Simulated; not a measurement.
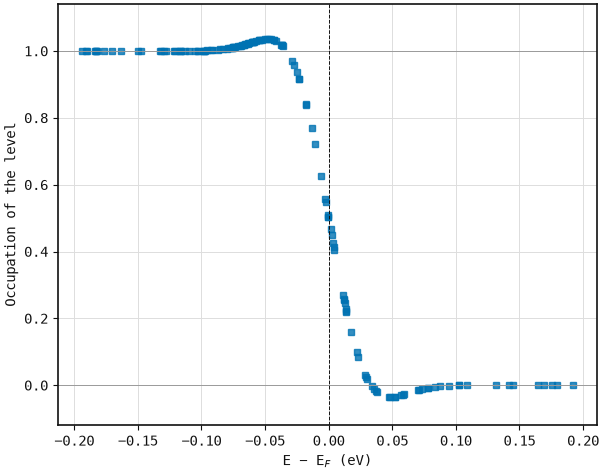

Occupations of the one-electron levels of the k mesh against their energy, from a run on PrSi2Ag2, space group P1 (No. 1), 5 atoms in the cell, with the program.

Name the smearing function and its width.

Methfessel-Paxton smearing with a width of 0.039 eV. The occupations overshoot on both sides, up to 1.035 below the Fermi level and down to −0.035 above it; for the first-order scheme these extremes (±0.035) lie 1.22 widths, here 0.05 eV, from the Fermi level.

Timing: the run behind this (5 atoms in its input) needed 2.1 min of wall time on one thread of Intel Xeon Platinum 8488C (Sapphire Rapids). The host was shared with other jobs. The program was a development build.
